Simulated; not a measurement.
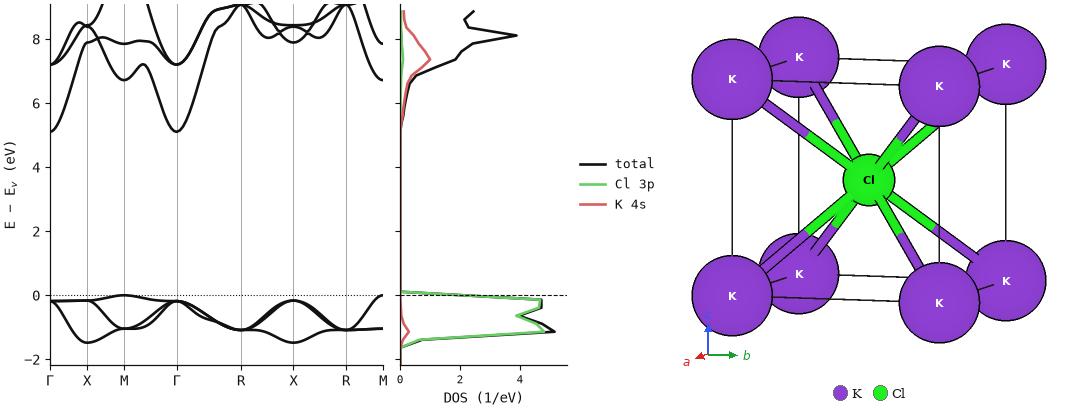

Band structure and density of states, beside the structure. Energies are counted from the top of the valence band. The path runs straight from each named point to the next. The partial curves are projected on Löwdin-orthogonalised atomic shells; they sum to less than the total at higher energies, where shells without a projector contribute.

System: KCl, space group Pm-3m, 2 atoms in the cell.

```
K Cl
1.0
     3.98306    0.00000    0.00000
     0.00000    3.98306    0.00000
     0.00000    0.00000    3.98306
K Cl
1 1
Direct
  0.00000 0.00000 0.00000
  0.50000 0.50000 0.50000
```

DFT with r2SCAN, PAW plane waves, no spin polarisation, 8×8×8 k mesh, 500 eV cutoff.

### Read off the fundamental gap and say whether it is direct.

The bands leave a gap. The gap along this path is 5.10 eV and indirect, from the valence-band top at M to the conduction-band bottom at Γ; the smallest direct gap is 5.29 eV, at Γ.

### What are the direct gaps at Γ, X and M?

The direct gaps are 5.29 eV at Γ, 8.06 eV at X and 6.72 eV at M.

### Which states form the top of the valence band?

By projected weight, the top eV of the valence band is Cl 3p almost alone.

The structure was built from a prototype or by substitution, so it need not be a known phase.

Timing: the run behind this (2 atoms in its input) needed 15 s (wall time) on one thread of AMD EPYC 7R43 (Zen 3), with a peak memory of 0.5 GiB. The command was `dft run input.yaml --threads 1 --pin off --max-ram 2560MiB --backend cpu --events-out ev --progress --plain --runs-dir out`. The host was shared, so the time is rough. The program was a development build.
